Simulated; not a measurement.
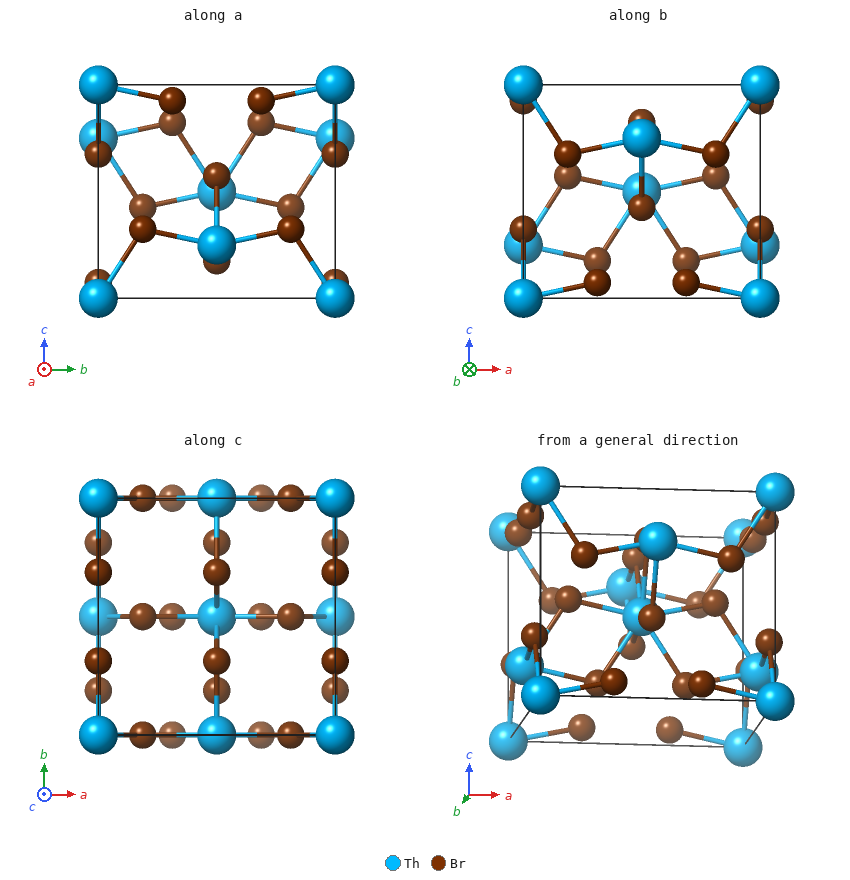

Structure drawing (ball-and-stick), viewed along the a axis, along the b axis, along the c axis and from a general direction. The wireframe shows the conventional unit cell.

The bonds drawn are Br–Th up to 3.70 Å (cut-off distances).

Question: Formula?

Answer: ThBr4. The cell holds 4 Th, 16 Br, counting shared atoms by their share.

Question: What kind of lattice is this?

Answer: Body-centred tetragonal.

Question: What space-group symmetry does the structure have?

Answer: I4_1/amd (No. 141), with Th on 4a and Br on 16h.

Question: Give the coordination environment of Th.

Answer: Eight Br.

Question: What extended units do the bonds make?

Answer: The bonds build a three-dimensional framework.

It derives from a structure type known for this compound. Earlier steps of the study may have refined or changed the cell and positions. An electronic-structure calculation with the program was run on it.

The PBEsol single point behind this (10 atoms in its input) took 4.7 s on 8 threads of Arm Neoverse N1, with a peak memory of 1.2 GiB. The host was shared with other jobs. The program was a development build.
